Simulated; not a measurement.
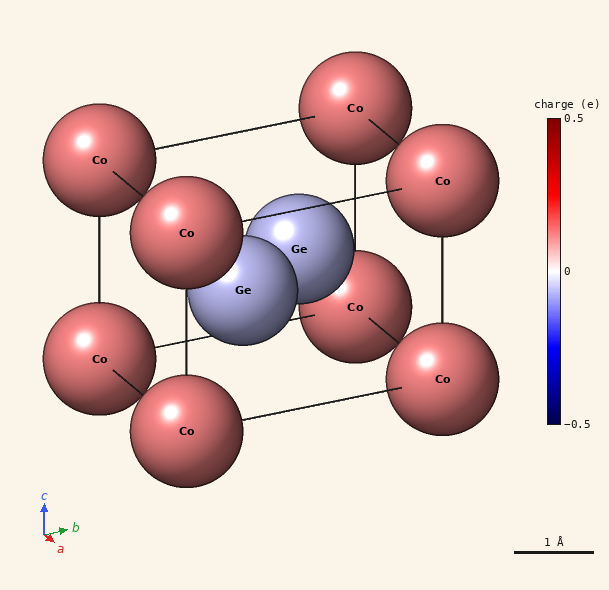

Spheres-only drawing of the structure, looking slightly off an axis. One simulation cell is framed, with atoms on its boundary repeated. The atoms of this CoGe$_{2}$ cell are coloured by their Bader charge.

Method used: DFT PBE, scalar-relativistic, plane waves, PAW. It ran with wavefunction cutoff 420 eV, k-points on a 12×12×18 grid, Gaussian smearing of 0.1 eV, collinear spins. The state is ferromagnetic.

Q: Which element is the most positive, and which the most negative?

A: Most positive: Co; most negative: Ge. Charges: about Co +0.1 e; Ge -0.1 e. Little charge moves, as in a metallic or covalent solid.

Origin of the cell: a structure type filled with these elements by a generator (whether the compound takes this form wasn't checked). Earlier steps of the study may have refined or changed the cell and positions. It went into a calculation with the program.

Time and hardware: the run behind this (3 atoms in its input, 2 SCF iterations) took 62 s of wall time on one thread of Intel Xeon at 2.7 GHz, with a peak memory of 0.65 GiB. The host was shared, and the program was a development build.
